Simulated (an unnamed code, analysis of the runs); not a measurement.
# Conductance against twist: 4,4'-biphenylene with nitrile ends, rings twisted by 0 degrees, between Cu (111) faces with adatoms, and onwards, part 2 of 3

Wanted: G at twists from flat to perpendicular.

unnamed code; DFT PBE, plane waves, PAW; transmission of a junction between electrodes.

So far, conductance (G₀): step 2 (transmission, twist 0 degree) 0.0181.

**4. Transmission, twist 20 degree**

This step: DFT PBE, plane waves, PAW; transmission of a junction between electrodes (unnamed code).

One ring is turned to 20°, with its anchor, and the junction is built anew at the same bond lengths.

input.yaml

```yaml
crystal:
  lattice:
    - [7.7003928471, 0.0, 0.0]
    - [3.8501964236, 6.6687358247, 0.0]
    - [0.0, 0.0, 28.9374560639]
  atoms:
    - { symbol: Cu, position: [0.833333333, 0.833333333, 0.0] }
    - { symbol: Cu, position: [0.833333333, 0.166666667, 0.0] }
    - { symbol: Cu, position: [0.833333333, 0.5, 0.0] }
    - { symbol: Cu, position: [0.166666667, 0.833333333, 0.0] }
    - { symbol: Cu, position: [0.166666667, 0.166666667, 0.0] }
    - { symbol: Cu, position: [0.166666667, 0.5, 0.0] }
    - { symbol: Cu, position: [0.5, 0.833333333, 0.0] }
    - { symbol: Cu, position: [0.5, 0.166666667, 0.0] }
    - { symbol: Cu, position: [0.5, 0.5, 0.0] }
    - { symbol: Cu, position: [0.944444444, 0.944444444, 0.072424524] }
    - { symbol: Cu, position: [0.944444444, 0.277777778, 0.072424524] }
    - { symbol: Cu, position: [0.944444444, 0.611111111, 0.072424524] }
    - { symbol: Cu, position: [0.277777778, 0.944444444, 0.072424524] }
    - { symbol: Cu, position: [0.277777778, 0.277777778, 0.072424524] }
    - { symbol: Cu, position: [0.277777778, 0.611111111, 0.072424524] }
    - { symbol: Cu, position: [0.611111111, 0.944444444, 0.072424524] }
    - { symbol: Cu, position: [0.611111111, 0.277777778, 0.072424524] }
    - { symbol: Cu, position: [0.611111111, 0.611111111, 0.072424524] }
    - { symbol: Cu, position: [0.055555556, 0.055555556, 0.144849048] }
    - { symbol: Cu, position: [0.055555556, 0.388888889, 0.144849048] }
    - { symbol: Cu, position: [0.055555556, 0.722222222, 0.144849048] }
    - { symbol: Cu, position: [0.388888889, 0.055555556, 0.144849048] }
    - { symbol: Cu, position: [0.388888889, 0.388888889, 0.144849048] }
    - { symbol: Cu, position: [0.388888889, 0.722222222, 0.144849048] }
    - { symbol: Cu, position: [0.722222222, 0.055555556, 0.144849048] }
    - { symbol: Cu, position: [0.722222222, 0.388888889, 0.144849048] }
    - { symbol: Cu, position: [0.722222222, 0.722222222, 0.144849048] }
    - { symbol: Cu, position: [0.5, 0.5, 0.212203855] }
    - { symbol: "N", position: [0.500002036, 0.500000072, 0.28726574] }
    - { symbol: C, position: [0.500003123, 0.50000011, 0.327372153] }
    - { symbol: C, position: [0.500004122, 0.500000263, 0.37691141] }
    - { symbol: C, position: [0.319254458, 0.582322215, 0.401206428] }
    - { symbol: C, position: [0.319622606, 0.582074768, 0.44956394] }
    - { symbol: C, position: [0.500005507, 0.499999857, 0.474564643] }
    - { symbol: C, position: [0.680387809, 0.417925591, 0.449563703] }
    - { symbol: C, position: [0.680754574, 0.417678469, 0.401206173] }
    - { symbol: C, position: [0.500005676, 0.499998879, 0.525435374] }
    - { symbol: C, position: [0.333670715, 0.522183439, 0.550436039] }
    - { symbol: C, position: [0.333371548, 0.522136442, 0.598793554] }
    - { symbol: C, position: [0.500004214, 0.499998845, 0.623088607] }
    - { symbol: C, position: [0.666637791, 0.477860969, 0.598793866] }
    - { symbol: C, position: [0.666340184, 0.477813861, 0.550436336] }
    - { symbol: C, position: [0.500003113, 0.499999201, 0.672627855] }
    - { symbol: "N", position: [0.500002029, 0.499999479, 0.71273426] }
    - { symbol: H, position: [0.176983441, 0.647528904, 0.382830338] }
    - { symbol: H, position: [0.176737481, 0.648647007, 0.467737536] }
    - { symbol: H, position: [0.823273419, 0.351353055, 0.467737119] }
    - { symbol: H, position: [0.823025028, 0.352471712, 0.382829849] }
    - { symbol: H, position: [0.202700243, 0.537960727, 0.532262397] }
    - { symbol: H, position: [0.202419071, 0.539089291, 0.617169618] }
    - { symbol: H, position: [0.797589547, 0.460908437, 0.617170225] }
    - { symbol: H, position: [0.79731122, 0.462036509, 0.532262958] }
    - { symbol: Cu, position: [0.5, 0.5, 0.787796145] }
    - { symbol: Cu, position: [0.277777778, 0.277777778, 0.855150952] }
    - { symbol: Cu, position: [0.277777778, 0.611111111, 0.855150952] }
    - { symbol: Cu, position: [0.277777778, 0.944444444, 0.855150952] }
    - { symbol: Cu, position: [0.611111111, 0.277777778, 0.855150952] }
    - { symbol: Cu, position: [0.611111111, 0.611111111, 0.855150952] }
    - { symbol: Cu, position: [0.611111111, 0.944444444, 0.855150952] }
    - { symbol: Cu, position: [0.944444444, 0.277777778, 0.855150952] }
    - { symbol: Cu, position: [0.944444444, 0.611111111, 0.855150952] }
    - { symbol: Cu, position: [0.944444444, 0.944444444, 0.855150952] }
    - { symbol: Cu, position: [0.388888889, 0.388888889, 0.927575476] }
    - { symbol: Cu, position: [0.388888889, 0.722222222, 0.927575476] }
    - { symbol: Cu, position: [0.388888889, 0.055555556, 0.927575476] }
    - { symbol: Cu, position: [0.722222222, 0.388888889, 0.927575476] }
    - { symbol: Cu, position: [0.722222222, 0.722222222, 0.927575476] }
    - { symbol: Cu, position: [0.722222222, 0.055555556, 0.927575476] }
    - { symbol: Cu, position: [0.055555556, 0.388888889, 0.927575476] }
    - { symbol: Cu, position: [0.055555556, 0.722222222, 0.927575476] }
    - { symbol: Cu, position: [0.055555556, 0.055555556, 0.927575476] }
kpoints:
  mp_grid: { grid: [4, 4, 1] }
scf:
  occupations: { method: fermi_dirac, width: 0.1 }
hamiltonian:
  xc: pbe
output:
  transmission: { leads: [[62, 8]], e_range: [-0.7, 0.7], de: 0.035, kmesh: [4, 4] }
  dos: { projected: true, e_range: [-5, 4] }
  write_potential: true
  write_density: true
  volumetric_format: npy
```

Run with:

```sh
$ dft run input.yaml --threads 16 --pin off --max-ram 61440MiB --backend cuda --events-out ev --progress --plain --runs-dir out --max-vram 78GiB
```

Numbers of over 12 decimals in the logs are rounded to 6 here.

Output:

```text
[...]
Crystal: 71 atoms, lattice volume = 1485.993 Å³
Basis set: ecut = 420 eV, 28927 PW (Γ)
Bands: 581, of which v1, the nominal top of the filled ones, is band 484 counted from 1 (483 counted from 0)
Symmetry: 1 space group operations
[...]
k-points: 10 of 16 (time reversal used)
[...]
transmission: 336 of 370 steps passed
[...]
SCF converged after 18 iterations
[...]
--- Transmission ---
  basis      : 451 plane waves across, 37 finite elements along
  points     : 10, standing for a mesh of 4 x 4
  on the GPU : 10 of these points
[...]
filled         : 37.2 meV under the level at which it is neutral
    channels       : 7.062500e0 a spin
[...]
junction   : crystal 0 to crystal 0, 0.35 to 27.19 Å
    transmission   : 7.656856e-3 a spin
[...]
resistance     : 4.0208e-1 Ω µm² beyond half of each lead's own
```

Wall time 1.9 min (1 × NVIDIA GB200 with 16 threads of Arm Neoverse V2, shared host); peak memory 8.3 GiB; 14 min of CPU time.

The conductance is 0.0164 G₀; the transmission at the nearest energy alone would give 0.00766 G₀, so T(E) varies within the thermal window. The conductance is 0.91 times that of the last run that gave one. The lead's Hamiltonian steps by 45.2 meV, which the program calls too much for a lead. The largest term of the program's error estimate is 400 %, from the steps of its leads' Hamiltonians or their offsets.

**5. Transmission between the leads, twist 40 degree**

One ring is turned to 40°, with its anchor, and the junction is built anew at the same bond lengths.

Changes to input.yaml since step 4:

```diff
@@ -4,3 +4,3 @@
     - [3.8501964236, 6.6687358247, 0.0]
-    - [0.0, 0.0, 28.9374560639]
+    - [0.0, 0.0, 28.9374560638]
   atoms:
@@ -34,26 +34,26 @@
     - { symbol: Cu, position: [0.5, 0.5, 0.212203855] }
-    - { symbol: "N", position: [0.500002036, 0.500000072, 0.28726574] }
-    - { symbol: C, position: [0.500003123, 0.50000011, 0.327372153] }
-    - { symbol: C, position: [0.500004122, 0.500000263, 0.37691141] }
-    - { symbol: C, position: [0.319254458, 0.582322215, 0.401206428] }
-    - { symbol: C, position: [0.319622606, 0.582074768, 0.44956394] }
-    - { symbol: C, position: [0.500005507, 0.499999857, 0.474564643] }
-    - { symbol: C, position: [0.680387809, 0.417925591, 0.449563703] }
-    - { symbol: C, position: [0.680754574, 0.417678469, 0.401206173] }
-    - { symbol: C, position: [0.500005676, 0.499998879, 0.525435374] }
-    - { symbol: C, position: [0.333670715, 0.522183439, 0.550436039] }
-    - { symbol: C, position: [0.333371548, 0.522136442, 0.598793554] }
-    - { symbol: C, position: [0.500004214, 0.499998845, 0.623088607] }
-    - { symbol: C, position: [0.666637791, 0.477860969, 0.598793866] }
-    - { symbol: C, position: [0.666340184, 0.477813861, 0.550436336] }
-    - { symbol: C, position: [0.500003113, 0.499999201, 0.672627855] }
-    - { symbol: "N", position: [0.500002029, 0.499999479, 0.71273426] }
-    - { symbol: H, position: [0.176983441, 0.647528904, 0.382830338] }
-    - { symbol: H, position: [0.176737481, 0.648647007, 0.467737536] }
-    - { symbol: H, position: [0.823273419, 0.351353055, 0.467737119] }
-    - { symbol: H, position: [0.823025028, 0.352471712, 0.382829849] }
-    - { symbol: H, position: [0.202700243, 0.537960727, 0.532262397] }
-    - { symbol: H, position: [0.202419071, 0.539089291, 0.617169618] }
-    - { symbol: H, position: [0.797589547, 0.460908437, 0.617170225] }
-    - { symbol: H, position: [0.79731122, 0.462036509, 0.532262958] }
+    - { symbol: "N", position: [0.500002133, 0.500000299, 0.28726574] }
+    - { symbol: C, position: [0.500003273, 0.500000458, 0.327372153] }
+    - { symbol: C, position: [0.500004336, 0.500000761, 0.37691141] }
+    - { symbol: C, position: [0.319254703, 0.582322786, 0.401206443] }
+    - { symbol: C, position: [0.319622914, 0.582075486, 0.449563954] }
+    - { symbol: C, position: [0.500005848, 0.500000651, 0.474564643] }
+    - { symbol: C, position: [0.680388117, 0.417926309, 0.449563688] }
+    - { symbol: C, position: [0.680754819, 0.41767904, 0.401206159] }
+    - { symbol: C, position: [0.500006083, 0.499999826, 0.525435374] }
+    - { symbol: C, position: [0.367786248, 0.459536479, 0.550436013] }
+    - { symbol: C, position: [0.367582496, 0.459365096, 0.598793528] }
+    - { symbol: C, position: [0.50000448, 0.499999635, 0.623088607] }
+    - { symbol: C, position: [0.632427516, 0.540634004, 0.598793892] }
+    - { symbol: C, position: [0.632225491, 0.54046269, 0.550436362] }
+    - { symbol: C, position: [0.500003252, 0.49999982, 0.672627855] }
+    - { symbol: "N", position: [0.50000212, 0.499999882, 0.71273426] }
+    - { symbol: H, position: [0.176983663, 0.64752942, 0.382830364] }
+    - { symbol: H, position: [0.176737813, 0.648647779, 0.467737561] }
+    - { symbol: H, position: [0.823273751, 0.351353827, 0.467737093] }
+    - { symbol: H, position: [0.82302525, 0.352472228, 0.382829823] }
+    - { symbol: H, position: [0.264345563, 0.425753391, 0.532262351] }
+    - { symbol: H, position: [0.263690702, 0.426926072, 0.617169572] }
+    - { symbol: H, position: [0.736318449, 0.573073263, 0.617170271] }
+    - { symbol: H, position: [0.735666818, 0.57424577, 0.532263003] }
     - { symbol: Cu, position: [0.5, 0.5, 0.787796145] }
```

Output:

```text
[...]
Crystal: 71 atoms, lattice volume = 1485.993 Å³
Basis set: ecut = 420 eV, 28927 PW (Γ)
Bands: 581, of which v1, the nominal top of the filled ones, is band 484 counted from 1 (483 counted from 0)
Symmetry: 1 space group operations
[...]
k-points: 10 of 16 (time reversal used)
[...]
transmission: 336 of 370 steps passed
[...]
SCF converged after 16 iterations
[...]
--- Transmission ---
  basis      : 451 plane waves across, 37 finite elements along
  points     : 10, standing for a mesh of 4 x 4
  on the GPU : 10 of these points
[...]
filled         : 37.3 meV under the level at which it is neutral
    channels       : 7.062500e0 a spin
[...]
junction   : crystal 0 to crystal 0, 0.35 to 27.19 Å
    transmission   : 6.684196e-3 a spin
[...]
resistance     : 4.9149e-1 Ω µm² beyond half of each lead's own
```

The job ended after 2.3 min (1 × NVIDIA GB200 with 16 threads; peak memory 8.3 GiB; 15 min of CPU time).

The conductance is 0.0135 G₀; the transmission at the nearest energy alone would give 0.00668 G₀, so T(E) varies within the thermal window. The conductance is 0.82 times that of the last run that gave one. The lead's Hamiltonian steps by 45.2 meV, which the program calls too much for a lead. The largest term of the program's error estimate is 632 %, from the steps of its leads' Hamiltonians or their offsets.

**6. Transmission between the leads, twist 60 degree**

One ring is turned to 60°, with its anchor, and the junction is built anew at the same bond lengths.

Changes to input.yaml since step 5:

```diff
@@ -34,26 +34,26 @@
     - { symbol: Cu, position: [0.5, 0.5, 0.212203855] }
-    - { symbol: "N", position: [0.500002133, 0.500000299, 0.28726574] }
-    - { symbol: C, position: [0.500003273, 0.500000458, 0.327372153] }
-    - { symbol: C, position: [0.500004336, 0.500000761, 0.37691141] }
-    - { symbol: C, position: [0.319254703, 0.582322786, 0.401206443] }
-    - { symbol: C, position: [0.319622914, 0.582075486, 0.449563954] }
-    - { symbol: C, position: [0.500005848, 0.500000651, 0.474564643] }
-    - { symbol: C, position: [0.680388117, 0.417926309, 0.449563688] }
-    - { symbol: C, position: [0.680754819, 0.41767904, 0.401206159] }
-    - { symbol: C, position: [0.500006083, 0.499999826, 0.525435374] }
-    - { symbol: C, position: [0.367786248, 0.459536479, 0.550436013] }
-    - { symbol: C, position: [0.367582496, 0.459365096, 0.598793528] }
-    - { symbol: C, position: [0.50000448, 0.499999635, 0.623088607] }
-    - { symbol: C, position: [0.632427516, 0.540634004, 0.598793892] }
-    - { symbol: C, position: [0.632225491, 0.54046269, 0.550436362] }
-    - { symbol: C, position: [0.500003252, 0.49999982, 0.672627855] }
-    - { symbol: "N", position: [0.50000212, 0.499999882, 0.71273426] }
-    - { symbol: H, position: [0.176983663, 0.64752942, 0.382830364] }
-    - { symbol: H, position: [0.176737813, 0.648647779, 0.467737561] }
-    - { symbol: H, position: [0.823273751, 0.351353827, 0.467737093] }
-    - { symbol: H, position: [0.82302525, 0.352472228, 0.382829823] }
-    - { symbol: H, position: [0.264345563, 0.425753391, 0.532262351] }
-    - { symbol: H, position: [0.263690702, 0.426926072, 0.617169572] }
-    - { symbol: H, position: [0.736318449, 0.573073263, 0.617170271] }
-    - { symbol: H, position: [0.735666818, 0.57424577, 0.532263003] }
+    - { symbol: "N", position: [0.500002116, 0.500000595, 0.28726574] }
+    - { symbol: C, position: [0.500003246, 0.500000914, 0.327372153] }
+    - { symbol: C, position: [0.500004298, 0.500001411, 0.37691141] }
+    - { symbol: C, position: [0.31925466, 0.582323533, 0.401206443] }
+    - { symbol: C, position: [0.319622859, 0.582076424, 0.449563954] }
+    - { symbol: C, position: [0.500005788, 0.500001687, 0.474564643] }
+    - { symbol: C, position: [0.680388062, 0.417927247, 0.449563688] }
+    - { symbol: C, position: [0.680754776, 0.417679787, 0.401206159] }
+    - { symbol: C, position: [0.500006011, 0.500001064, 0.525435374] }
+    - { symbol: C, position: [0.417848941, 0.40177026, 0.550436005] }
+    - { symbol: C, position: [0.417765132, 0.401495113, 0.59879352] }
+    - { symbol: C, position: [0.500004366, 0.500000638, 0.623088607] }
+    - { symbol: C, position: [0.582244711, 0.598506173, 0.5987939] }
+    - { symbol: C, position: [0.582162683, 0.598231366, 0.55043637] }
+    - { symbol: C, position: [0.500003112, 0.500000578, 0.672627855] }
+    - { symbol: "N", position: [0.500002028, 0.500000377, 0.71273426] }
+    - { symbol: H, position: [0.176983624, 0.647530095, 0.382830363] }
+    - { symbol: H, position: [0.176737755, 0.648648789, 0.467737561] }
+    - { symbol: H, position: [0.823273692, 0.351354837, 0.467737093] }
+    - { symbol: H, position: [0.82302521, 0.352472902, 0.382829823] }
+    - { symbol: H, position: [0.354414533, 0.322501554, 0.532262338] }
+    - { symbol: H, position: [0.353464888, 0.323576822, 0.617169558] }
+    - { symbol: H, position: [0.646544023, 0.676424551, 0.617170284] }
+    - { symbol: H, position: [0.645597768, 0.677500159, 0.532263017] }
     - { symbol: Cu, position: [0.5, 0.5, 0.787796145] }
```

Output:

```text
[...]
Crystal: 71 atoms, lattice volume = 1485.993 Å³
Basis set: ecut = 420 eV, 28927 PW (Γ)
Bands: 581, of which v1, the nominal top of the filled ones, is band 484 counted from 1 (483 counted from 0)
Symmetry: 1 space group operations
[...]
k-points: 10 of 16 (time reversal used)
[...]
transmission: 368 of 370 steps passed
[...]
SCF converged after 19 iterations
[...]
--- Transmission ---
  basis      : 451 plane waves across, 37 finite elements along
  points     : 10, standing for a mesh of 4 x 4
  on the GPU : 10 of these points
[...]
filled         : 37.5 meV under the level at which it is neutral
    channels       : 7.062500e0 a spin
[...]
junction   : crystal 0 to crystal 0, 0.35 to 27.19 Å
    transmission   : 4.857656e-3 a spin
[...]
resistance     : 7.0886e-1 Ω µm² beyond half of each lead's own
```

Wall time 2 min (1 × NVIDIA GB200 with 16 threads); peak memory 8.3 GiB; 14 min of CPU time.

The transmission, one spin by energy, zero at the Fermi level:

```tsv
energy (eV)	transmission, one spin
-0.700	6.8e-5
-0.595	8.7e-5
-0.490	1.3e-4
-0.385	2.1e-4
-0.280	3.7e-4
-0.175	8.5e-4
-0.070	0.00255
0.000	0.00486
0.070	0.0175
0.175	0.635
0.280	0.0392
0.385	0.0167
0.490	0.0146
0.595	0.0213
0.700	0.0580
```

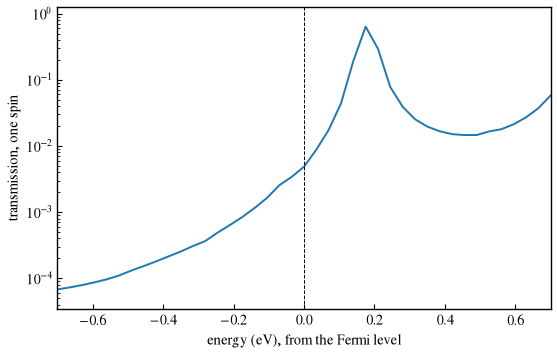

Transmission, one spin, plotted against energy.

The conductance is 0.00934 G₀; the transmission at the nearest energy alone would give 0.00486 G₀, so T(E) varies within the thermal window. The conductance is 0.69 times that of the last run that gave one. The lead's Hamiltonian steps by 45.3 meV, which the program calls too much for a lead. The largest term of the program's error estimate is 359 %, from the steps of its leads' Hamiltonians or their offsets.

**7. Landauer integrals**

This step: Landauer integrals over the computed T(E), interpolated linearly between its energies (analysis of the runs above).

T(E) held rigid; rough near sharp steps of T(E). Table of conductance at 300 K by shift of the leads' level:

```tsv
shift of the leads' level (eV)	conductance at 300 K (G₀)
-0.150	0.00123
-0.100	0.00213
-0.050	0.00404
0.000	0.00976
0.050	0.0317
0.100	0.111
0.150	0.272
0.200	0.297
0.250	0.147
0.300	0.0546
0.350	0.0259
```

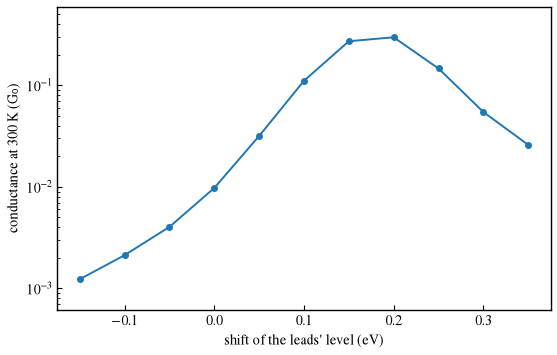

Conductance at 300 K against shift of the leads' level.

The thermopower is -212 μV/K. The Lorenz ratio is 2.09, where the Wiedemann-Franz law gives 1. These values rest on a semilocal level alignment and on the mesh across the current. Moving the level by up to 0.1 eV either way gives -217 to -107 μV/K.

(Continued in part 3 of 3.)

[Logs are printed without paths, hosts, clocks, repeated set-up lines and the standing remarks that a program may print on its own settings, such as how far it seeks lower states.]

[Hosts, paths, dates, database ids (printed as entryN), source tags and the programs' standing remarks are cut or masked in the printed files.]
